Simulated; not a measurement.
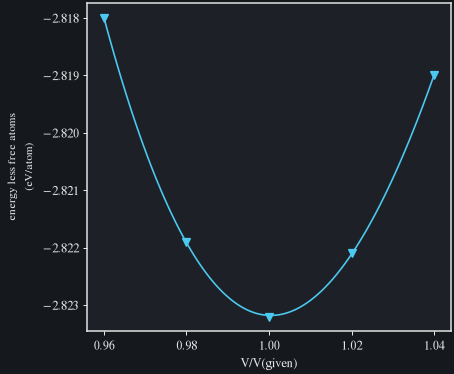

The picture above shows the energy less free atoms against V/V(given) for Ga, space group Pm-3m (No. 221).

Starting cell:
```
CELL_PARAMETERS angstrom
2.71755 0.00000 0.00000
0.00000 2.71755 0.00000
0.00000 0.00000 2.71755
ATOMIC_POSITIONS crystal
Ga 0.00000 0.00000 0.00000
```

Method: periodic Kohn-Sham DFT of a crystal at fixed atoms, scaled to the stated factor times the given cell; pressure positive in compression, energy less spherical unpolarised free atoms. Level: PBE.

```
           setting              value
            method  all-electron LAPW
        relativity             scalar
            k mesh           16×16×16
       occupations        Fermi–Dirac
    smearing width            0.08 eV
basis error target     0.5 (meV/atom)
           nucleus           Gaussian
```

V(given) is 20.07 Å³/atom.

From this curve and the settings, what does the calculation give for the pressure at the same points?

The pressure falls from 2.183 GPa at V/V(given) 0.96 to −1.603 GPa at 1.04, and changes sign near 1.00.

```csv
V/V(given),pressure (GPa)
0.96,2.183
0.98,1.025
1.00,0.014
1.02,-0.856
1.04,-1.603
```

Timing: 4 timed runs behind this needed 12 to 16 s of wall time each, on one thread of Arm Neoverse V1. Launch command: `dft run input.yaml --threads 1 --pin off --max-ram 2048MiB --backend cpu --events-out ev --progress --plain --runs-dir out`. The hosts were shared, so the times are rough. The program was a development build.
